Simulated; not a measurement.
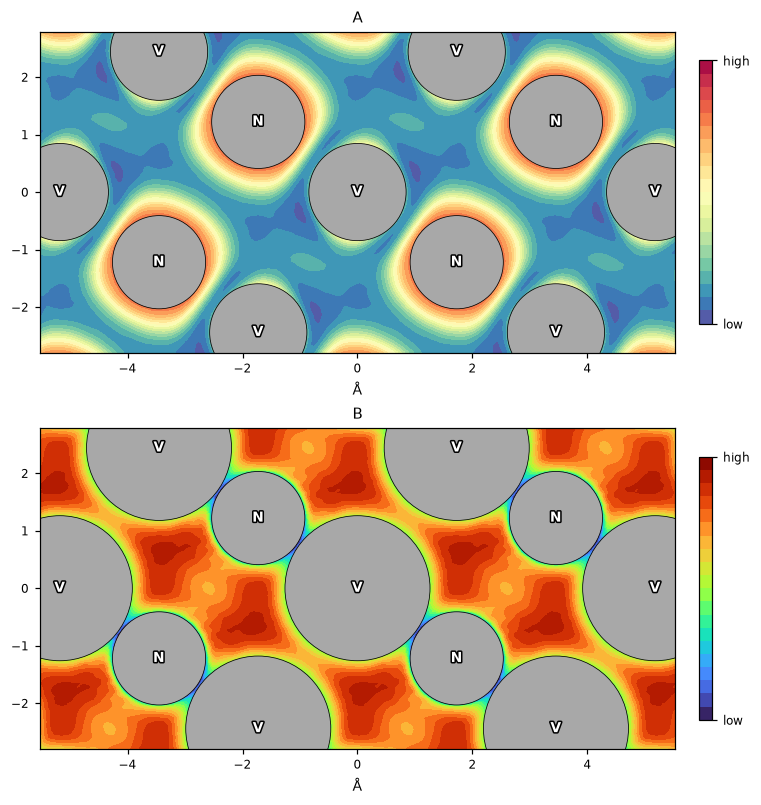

VN: 2 fields on the (101̄) plane of the calculation cell, with unlabelled colour scales. Grey discs cover the atomic cores.

Space group Fm-3m; built by placing these elements on a known structure type; Hubbard U of 2.52 eV on V d only; site moments V: +1.5 μB and −1.5 μB in one cell of 4 atoms (antiferromagnetic in this solution, which needn't be the ground state, with some nearest magnetic neighbours parallel and some opposed); spin-polarised.

All numbers below come from an electronic-structure code, DFT, PAW plane waves, PBE+U.

Q: Which field does each panel show? The fields are: electron localisation function and electrostatic potential energy of an electron.

A: Panel A: electron localisation function. Panel B: electrostatic potential energy of an electron (low next to the atoms, rising into the space between them).

Time and hardware: the run behind this (4 atoms in its input) needed 36 s of wall time on one thread (processor not recorded). The program was a development build.
